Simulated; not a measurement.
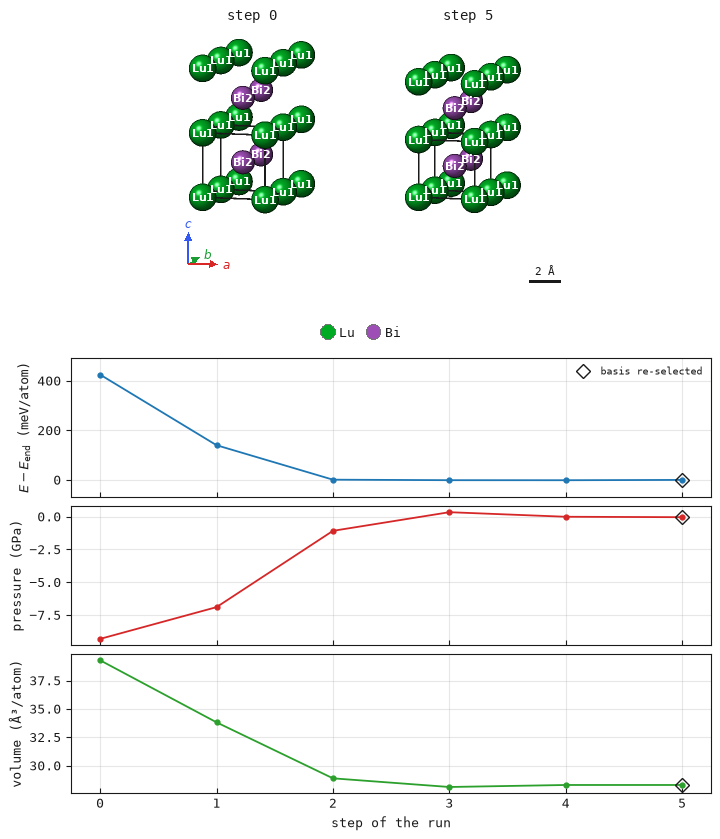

First and last geometry of a relaxation of solid LuBi (built on the CsCl type), with the history of the run. Style: spheres-only. Shown: the cell of the calculation, repeated 1 × 2 × 2 with one cell outlined, slightly off an axis.

The calculation used DFT, PBE, plane waves, PAW. Settings: plane-wave cutoff 420 eV; k-point mesh 6 × 6 × 6; occupations fermi dirac; smearing width 0.02 eV; no spin polarisation; cell and atoms relaxed; force threshold 0.005 eV/Å.

**Did the run converge, and what did it change?**

It converged. Over 4 accepted moves (5 points after the start) the energy falls by 425 meV per atom. All forces vanish by symmetry, so only the cell relaxes. The pressure goes from −9.31 to −0.04 GPa. The SCF was repeated once at an unchanged geometry on a basis and grid sized afresh for the cell, which shifted the energy by 1.2 meV per atom at most. The atoms keep their places relative to the cell (all moves are under 0.005 Å). The volume changes by −28.0 %, with a = b = c 4.283 → 3.839 Å (−10.4 %). Some distances before and after: Lu1–Bi2 3.709 → 3.325 Å. The space group stays Pm-3m (No. 221).

```json
{"step": "0", "E − E(0), meV/atom": "0.00", "pressure, GPa": "-9.31", "volume, Å³/atom": "39.285", "note": ""}
{"step": "1", "E − E(0), meV/atom": "-284.82", "pressure, GPa": "-6.90", "volume, Å³/atom": "33.815", "note": ""}
{"step": "2", "E − E(0), meV/atom": "-423.91", "pressure, GPa": "-1.08", "volume, Å³/atom": "28.878", "note": ""}
{"step": "3", "E − E(0), meV/atom": "-425.95", "pressure, GPa": "0.34", "volume, Å³/atom": "28.114", "note": ""}
{"step": "4", "E − E(0), meV/atom": "-426.08", "pressure, GPa": "-0.01", "volume, Å³/atom": "28.292", "note": ""}
{"step": "5", "E − E(0), meV/atom": "-424.86", "pressure, GPa": "-0.04", "volume, Å³/atom": "28.292", "note": "same geometry, new basis"}
```

Cost: the PBE relaxation behind this (2 atoms in its input) needed 9.1 s on 2 threads of Arm Neoverse V1, with a peak memory of 0.38 GiB. Command: `dft run input.yaml --threads 2 --pin off --max-ram 2211MiB --backend cpu --events-out ev --progress --plain --runs-dir out`. The host was shared, so the time is rough. The program was a development build.
